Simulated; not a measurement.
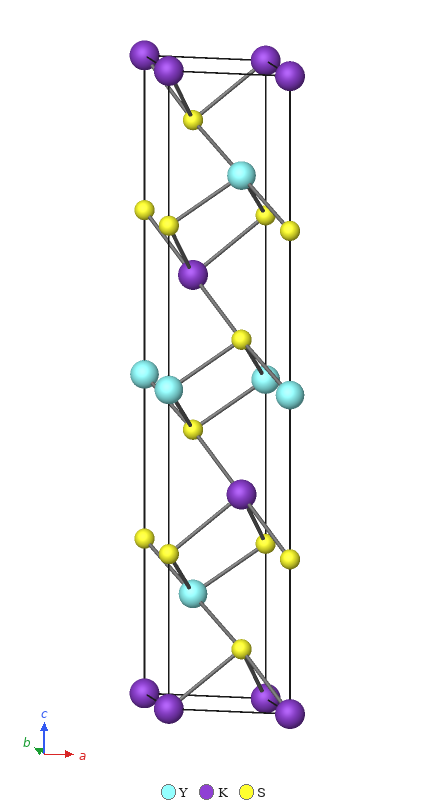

The image is a ball-and-stick drawing of a crystal, viewed slightly off an axis. Thin lines show the conventional unit cell, with boundary atoms drawn in all their periodic places. Cell: a = 4.17 Å, b = 4.17 Å, c = 20.89 Å, α = 90.00°, β = 90.00°, γ = 120.00°.

The structure is a generated cell, made by putting these elements into a known structure type (the compound may or may not exist in this form); no relaxation was done. It went into a calculation with the program.

In words:

Answer. The material is KYS$_{2}$. It is rhombohedral (trigonal R), space group R-3m (No. 166). In terms of structure types, this is α-NaFeO₂ type. Atoms per cell: 12 (3 K, 3 Y, 6 S). The neighbours of Y are six S in an octahedral arrangement at about 2.9 Å. K is linked to six S in an octahedral arrangement at about 3.1 Å. S bonds to three Y and three K in a distorted octahedral arrangement (about 2.9 Å to Y, 3.1 Å to K). With all bonds counted the structure is a three-dimensional framework. Leaving out the bonds to K, what remains is YS2 layers parallel to (001).

Theory: DFT, PAW plane waves, r2SCAN. Numerical settings: a kinetic-energy cutoff of 500 eV, k-points about 0.25 Å⁻¹ apart, cold smearing of 0.045 eV, no spin polarisation.

Metal or not?

Answer. A semiconductor at this level, with a gap of 2.63 eV on the k-mesh.

List the Bader charges.

Answer. K +0.79 e; Y +2.07 e; S -1.43 e.

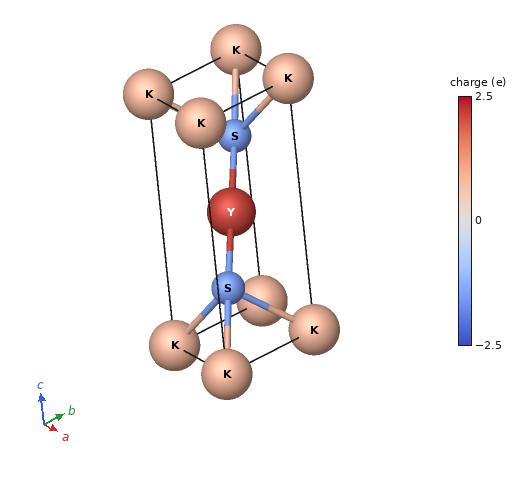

The atoms coloured by those charges. The run's cell of 4 atoms is drawn, so axes and origin can differ from the first picture.

Has the structure come to rest?

Answer. No. The largest force is 1.36 eV/Å, on S. The pressure is -3.0 GPa, so the cell would contract.

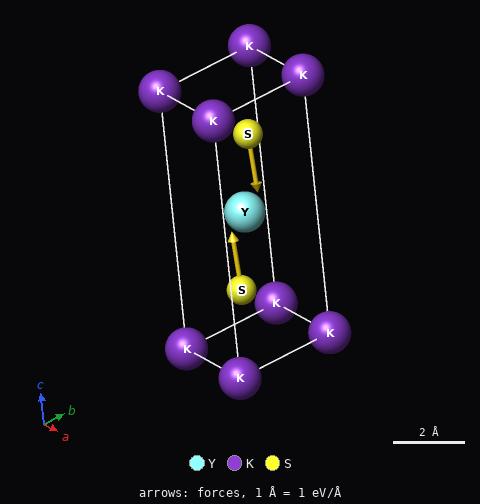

The forces as arrows. The run's cell of 4 atoms is drawn, so axes and origin can differ from the first picture.

Time and hardware: the run behind this (4 atoms in its input) took 47 s (wall time) on one thread (processor not recorded). The program was a development build.
